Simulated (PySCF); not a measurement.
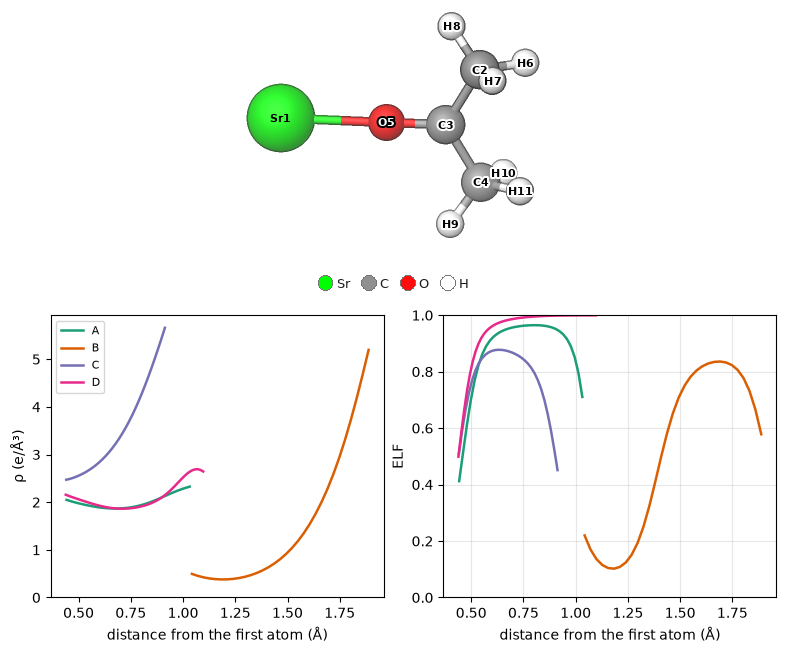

Figure. C₃H₆OSr (charge +2). Electron density and electron localisation function along straight lines between neighbouring atoms. The curves leave out the atomic cores. The structure is drawn too.

Geometry: PBE0-D3(BJ)/def2-SVP; core potentials replace the inner electrons of Sr.

The calculation used PySCF 2.14.0, PBE0-D3(BJ)/def2-TZVP, SCF density, gas phase, scalar-relativistic core potentials on the heavy atoms.

| atom | x (Å) | y (Å) | z (Å) |
| --- | --- | --- | --- |
| Sr | -0.8466 | -3.7082 | -1.0571 |
| C | 0.7743 | -0.5738 | -3.7460 |
| C | 0.2439 | -1.9414 | -3.8923 |
| C | 0.1690 | -2.5626 | -5.2275 |
| O | -0.1469 | -2.5787 | -2.8786 |
| H | 0.4392 | 0.0715 | -4.5732 |
| H | 1.8751 | -0.6343 | -3.8534 |
| H | 0.5369 | -0.1255 | -2.7738 |
| H | 0.0557 | -3.6527 | -5.1831 |
| H | -0.7179 | -2.1354 | -5.7360 |
| H | 1.0292 | -2.2768 | -5.8519 |

Question: Which curve belongs to which contact (C–C, C–H, C–O and Sr–O)? The first atom named is at distance zero.

Answer: Curve A: C–C (1.47 Å): ρ at the midpoint is about 1.9 e/Å³; the ELF peaks at about 0.95 between the atoms, as expected for a shared electron pair. Curve B: Sr–O (2.25 Å): ρ is about 0.4 e/Å³ halfway; the ELF is about 0.10 at the midpoint (a largely ionic contact). Curve C: C–O (1.26 Å): ρ is about 3 e/Å³ halfway; the ELF peaks at about 0.90 between the atoms, as expected for a short, strongly polar bond. Curve D: C–H (1.10 Å): the density is about 2 e/Å³ at the midpoint; the ELF climbs to about 1 towards the hydrogen, as it does in any bond to H: an ordinary covalent bond to hydrogen.

The PySCF run behind this (11 atoms in its input) took 95 s on one thread of Intel Xeon at 2.5 GHz, with a peak memory of 0.61 GiB. The host was shared, so the time is rough.
